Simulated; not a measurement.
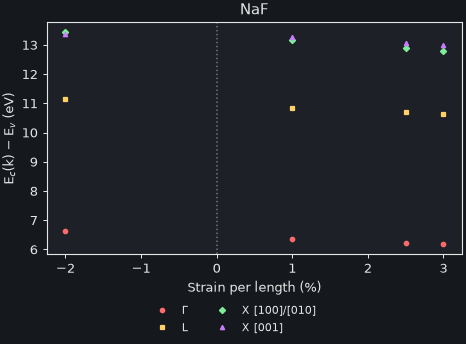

Lowest conduction level at each named k point, counted from the valence-band top at Γ. One run is left out (dotted line).

System: rocksalt NaF, space group Fm-3m (No. 225), 2 atoms in the primitive cell, relaxed with r2SCAN; unstrained, cubic a = 4.594 Å. The cell is strained biaxially in the xy plane; the length along z is relaxed again with r2SCAN. Points keep the names of the unstrained cell; those that the strain makes unlike carry their directions on the cubic axes x, y, z. PBE, built-in PAW set, no spin polarisation, no spin-orbit coupling, 10×10×10 k mesh, 420 eV cutoff, Fermi-Dirac smearing of 0.02 eV.

| strain | Γ (eV) | L (eV) | X [100]/[010] (eV) | X [001] (eV) |
| --- | --- | --- | --- | --- |
| −2 % | 6.64 | 11.16 | 13.43 | 13.39 |
| +1 % | 6.37 | 10.85 | 13.17 | 13.27 |
| +2.5 % | 6.23 | 10.70 | 12.88 | 13.06 |
| +3 % | 6.19 | 10.65 | 12.79 | 12.99 |

Q: Fill in the row for 0 %.

A: Fits through the other points give 6.46 eV at Γ (a straight line), 10.95 eV at L (a straight line), 13.30 eV at X [100]/[010] (a parabola) and 13.34 eV at X [001] (a parabola). The run itself gives 6.46, 10.95, 13.37 and 13.37 eV; the largest miss is 0.07 eV, at X [100]/[010].

Q: How does the strain split the X points of the conduction band?

A: Unstrained, the X points are equivalent. At +3 % the lowest conduction level is 12.79 eV at X [100]/[010] and 12.99 eV at X [001] above the valence top, a splitting of 0.20 eV, or 66 meV for each 1 % of strain on average.

LDA, GGA and most meta-GGA functionals understate gaps.

Run times: 5 timed runs behind this (PBE single point; inputs of 2 atoms) needed 1.3 to 2 s of wall time each (median 1.7 s), on 2 threads of Arm Neoverse N1 or Arm Neoverse V1. Launch command: `dft run input.yaml --threads 2 --pin off --max-ram 2211MiB --backend cpu --events-out ev --progress --plain --runs-dir out`. The hosts were shared, and the program was a development build.
